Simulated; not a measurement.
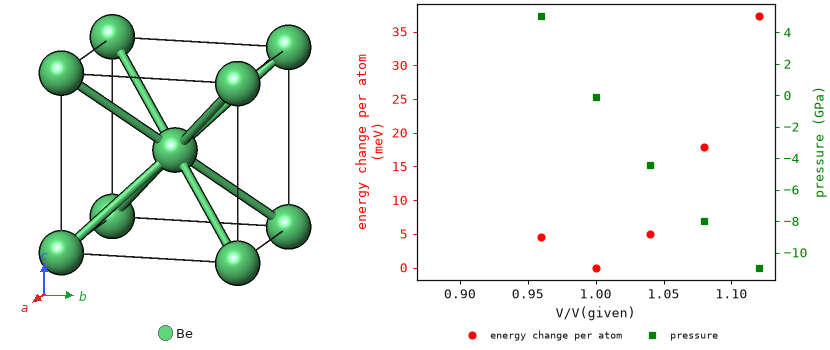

The figure shows the energy change per atom and pressure against V/V(given) for Be, space group Im-3m (No. 229). The conventional cell is drawn beside the plot.

Cell as given: a = 2.185 Å, b = 2.185 Å, c = 2.185 Å, α = 109.47°, β = 109.47°, γ = 109.47°; 1 atom.

Method: plane-wave DFT, scalar-relativistic PAW made under PBE with cores redone for the functional, no dispersion; the given relaxed cell is scaled uniformly, energy at zero smearing counts from the unscaled cell, pressure at the given Fermi-Dirac smearing is positive in compression. Level: RPBE, no spin polarisation.

wave cutoff 420 eV; smearing width 0.1 eV; k mesh 20×20×20.

V(given) is 8.04 Å³/atom.

The points at V/V(given) 0.88 and 0.92 are left out of the plot. What values does the calculation give there?

```json
{"V/V(given)": "0.88", "energy change per atom (meV)": "49.91", "pressure (GPa)": "18.55"}
{"V/V(given)": "0.92", "energy change per atom (meV)": "20.44", "pressure (GPa)": "11.18"}
```

Cost: 7 timed runs behind this (RPBE equation of state) took 0.6 to 0.92 s of wall time each (median 0.6 s), on 2 threads (processor not recorded). The program was a development build.
